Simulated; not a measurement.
System: Zn3CdS4.

```
Zn Cd S
1.0
     6.36129    0.00000   -0.00517
     0.00000    3.85771    0.00000
    -0.00977    0.00000    6.73925
Zn Cd S
3 1 4
Direct
  0.49752 0.50000 0.16821
  0.99937 0.50000 0.83963
  0.99845 0.00000 0.32744
  0.49355 0.00000 0.66298
  0.09867 0.00000 0.66431
  0.12923 0.50000 0.16786
  0.63589 0.50000 0.85370
  0.63092 0.00000 0.31586
```

Space group Pm; a cell that goes back to a database of computed crystals (as listed there, or changed since), not necessarily the ambient phase; started from the Al3GaN4-6 prototype, which need not be the ambient phase.

These are results of DFT, r2SCAN+rVV10, plane waves, PAW, not measurements.

### Predict the valence pseudo-density and electron localisation function between the atoms.

Cd–S (2.51 Å): ρ is about 0.43 e/Å³ halfway; the ELF peaks at about 0.90 in the valence shell of S, 0.8 Å from its nucleus, and is about 0.35 at the midpoint.
Zn–S (2.34 Å): ρ at the midpoint is about 0.49 e/Å³; the ELF peaks at about 0.90 in the valence shell of S, 0.9 Å from its nucleus, and is about 0.60 at the midpoint.

### Does the calculation make it a metal, or give it a gap?

It is gapped, with a Kohn–Sham gap of 2.3 eV at the computed k-points (the band edges may lie off the mesh, which would make the gap smaller).

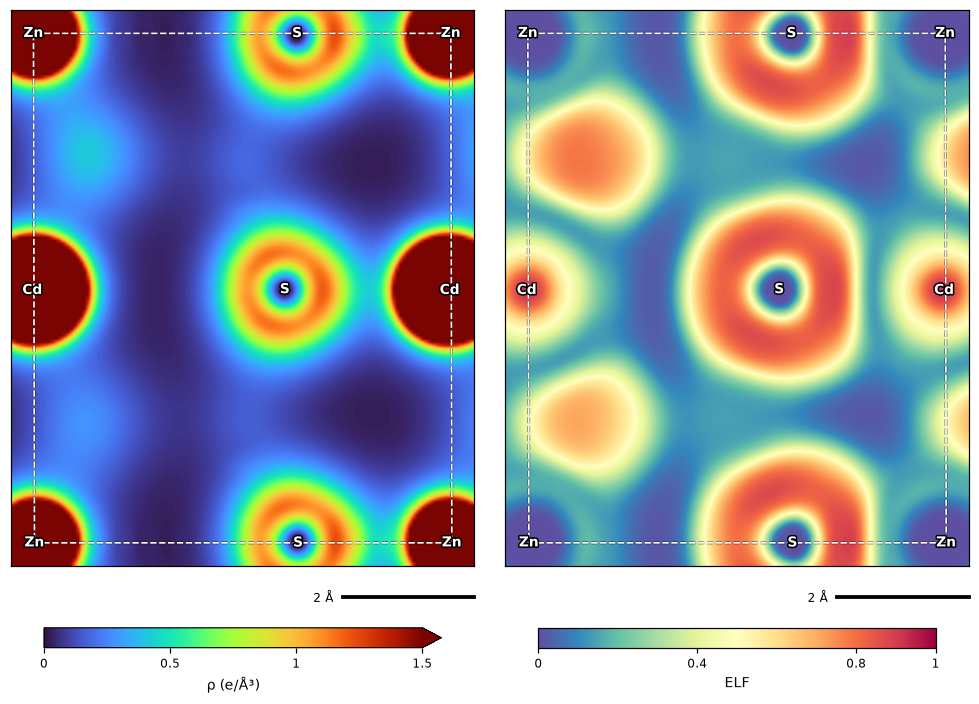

Computed valence pseudo-density and electron localisation function on the (011̄) plane of the conventional cell, in this order. 

The density is the valence pseudo-density of a PAW calculation; it isn't the true density close to the nuclei.

Timing: the r2SCAN+rVV10 single point behind this (8 atoms in its input) took 32 s on 4 threads of Arm Neoverse V2, with a peak memory of 1.1 GiB. The command was `dft run input.yaml --threads 4 --pin off --max-ram 4608MiB --backend cpu --events-out ev --progress --plain --runs-dir out`. The host was shared, and the program was a development build.
